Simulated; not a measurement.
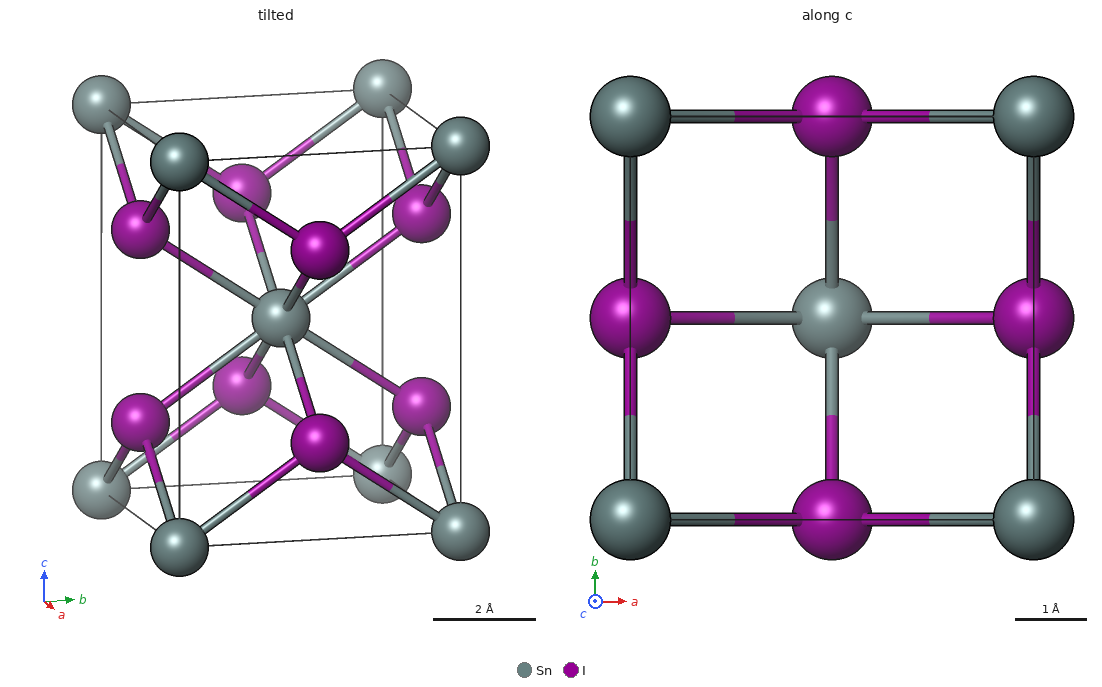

An orthographic ball-and-stick view of the structure, slightly off an axis and along the c axis. Lines trace the edges of the conventional unit cell.

SnI2, space group I4/mmm (No. 139), a = 5.735 Å, b = 5.735 Å, c = 7.742 Å, α = 90.00°, β = 90.00°, γ = 90.00°. Its origin is a structure type filled with these elements by a generator (whether the compound takes this form wasn't checked). The cell was then strained or its atoms displaced on purpose. The program was used for an electronic-structure calculation on it.

This one geometry was computed with an electronic-structure code (DFT, plane waves, PAW) at three levels of theory: HSE06, r2SCAN and PBE. It was relaxed with r2SCAN and then strained.

### How does the band gap change with the level of theory?

PBE: a gap of 1.18 eV, indirect; r2SCAN: a gap of 1.46 eV, indirect; HSE06: a gap of 1.85 eV, indirect.

### Collect the results in a table.

| level | cutoff (eV) | k-mesh of the run's cell | gap (eV) | pressure (GPa) |
| --- | --- | --- | --- | --- |
| HSE06 | 420 | 4×4×4 | 1.85 | -1.6 |
| r2SCAN | 500 | 6×6×6 | 1.46 | -1.4 |
| PBE | 420 | 6×6×6 | 1.18 | -1.1 |

Gaps are taken on the k-mesh or band path of each run.

Wall times with 3 atoms in the input: PBE single point, 2.2 s; r2SCAN single point, 5.8 s; HSE06 single point, 76 s. They ran on 4 threads of Intel Xeon Platinum 8488C (Sapphire Rapids). This isn't a like-for-like benchmark. The hosts were shared, and the program was a development build.
